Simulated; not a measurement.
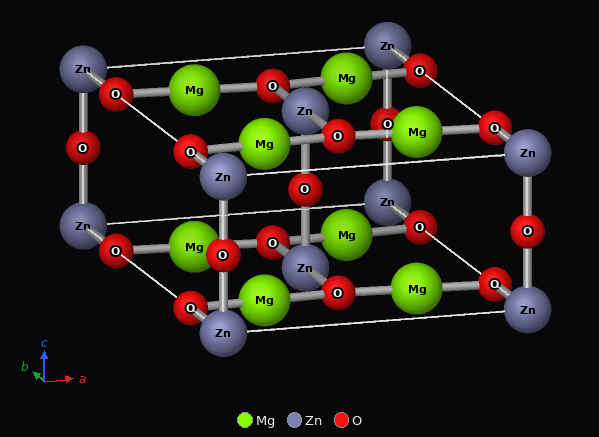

We look at a ball-and-stick model of the crystal slightly off an axis. One conventional unit cell is outlined, and atoms on its boundary appear in each equivalent place. Cell: a = 7.21 Å, b = 10.42 Å, c = 3.64 Å, α = 90.00°, β = 90.00°, γ = 90.00°.

It derives from a random cell made by a generator, so it need not be a real form of the compound. Earlier steps of the study may have refined or changed the cell and positions. A calculation with the program used it as input.

Q: Caption:

A: It has the composition Mg2ZnO3. Space group Cmmm (No. 65), lattice base-centred orthorhombic. One cell contains 4 Mg, 2 Zn, 6 O, 12 atoms in all. Counting atoms within bonding range gives coordination numbers of Mg 2, Zn 4 and O 2 to 3 (mean 2.7).

Method used: unnamed code, DFT PBE, scalar-relativistic, plane waves, PAW. It ran with a 420 eV plane-wave basis, k-points about 0.18 Å⁻¹ apart, Gaussian smearing of 0.02 eV, no spin polarisation.

Q: Classify it as metallic or gapped, with the value.

A: A semiconductor at this level, with a gap of 0.33 eV, indirect.

Q: What does a Bader analysis give?

A: Mg +1.67 e; Zn +1.08 e; O -1.61 to -1.21 e.

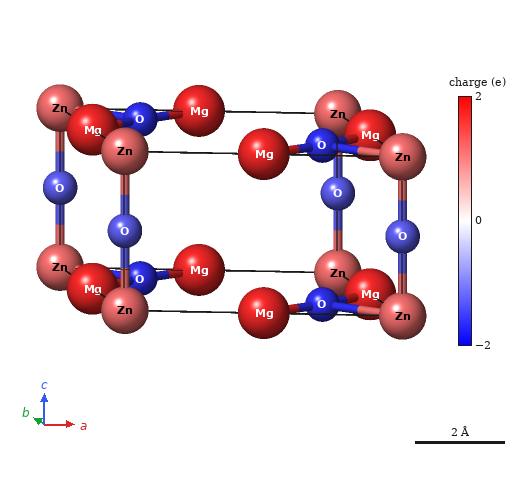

The atoms coloured by those charges. The run's cell of 6 atoms is drawn, so axes and origin can differ from the first picture.

Q: Are forces and stress small enough to call this relaxed?

A: Yes. All forces vanish to within 0.01 eV/Å. The pressure is 0.0 GPa, close to zero.

Run time: the PBE single point behind this (6 atoms in its input) took 2.7 min (wall time) on one thread of Intel Xeon at 2.7 GHz, with a peak memory of 0.86 GiB. The command was `dft run input.yaml --threads 1 --pin off --max-ram 2560MiB --backend cpu --events-out ev --progress --plain --runs-dir out`. The host was shared, so the time is rough. The program was a development build.
